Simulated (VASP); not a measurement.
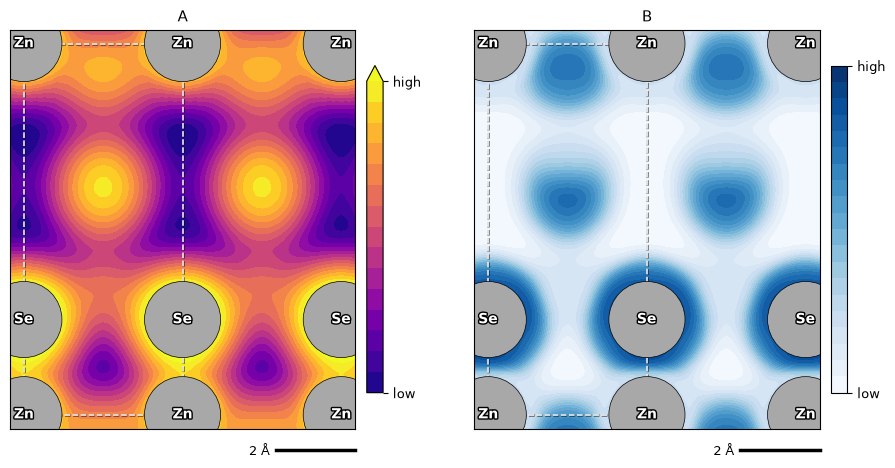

ZnSe: 2 fields on the (100) plane of the conventional cell, with unlabelled colour scales. Grey discs cover the atomic cores.

Space group R3m; a generated structure, not necessarily the stable one; changed on purpose from its base cell (shear 111 strain -4.5%); computed pressure about 6 GPa in this cell.

Theory: Kohn-Sham DFT of a periodic cell, PBE, VASP PAW PBE potentials, recommended in VASP.

Q: Match the panels to the quantities (electron localisation function and valence pseudo-density).

A: Panel A: valence pseudo-density. Panel B: electron localisation function. From the grid: Zn–Se (2.40 Å): the density is about 0.51 e/Å³ at the midpoint; the ELF is about 0.60 at the midpoint.

Cost: the PBE single point behind this (2 atoms in its input) needed 45 s of wall time on one MPI rank of Intel Xeon Platinum 8375C (Ice Lake). The command was `mpirun -np 1 vasp_std > vasp.out`. The host was shared with other jobs, which can slow a run.
